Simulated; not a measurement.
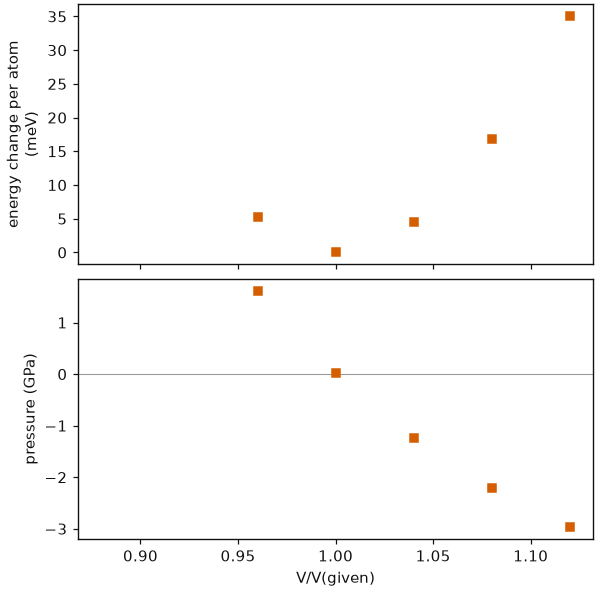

Plotted: energy change per atom and pressure against V/V(given) for In, space group C2/m (No. 12).

Structure:
```
In
1.0
    -1.64822    1.69734    2.52498
     1.69734   -1.64822    2.52498
     1.60436    1.60436   -2.49270
In
1
Cartesian
  0.0000 0.0000 0.0000
```

How it was computed, with an electronic-structure code: plane-wave DFT, scalar-relativistic PAW made under PBE with cores redone for the functional, no dispersion; the given relaxed cell is scaled uniformly, energy at zero smearing counts from the unscaled cell, pressure at the given Fermi-Dirac smearing is positive in compression. Level: PBE, no spin polarisation.

wave cutoff 420 eV; smearing width 0.1 eV; k mesh 18×18×22.

V(given) is 27.52 Å³/atom.

The points at V/V(given) 0.88 and 0.92 are left out of the plot. What values does the calculation give there?

| V/V(given) | energy change per atom (meV) | pressure (GPa) |
| --- | --- | --- |
| 0.88 | 56.48 | 6.27 |
| 0.92 | 22.91 | 3.66 |

Cost: 7 timed runs behind this (PBE equation of state) took 33 to 48 s of wall time each (median 45 s), on one thread (processor not recorded). The program was a development build.
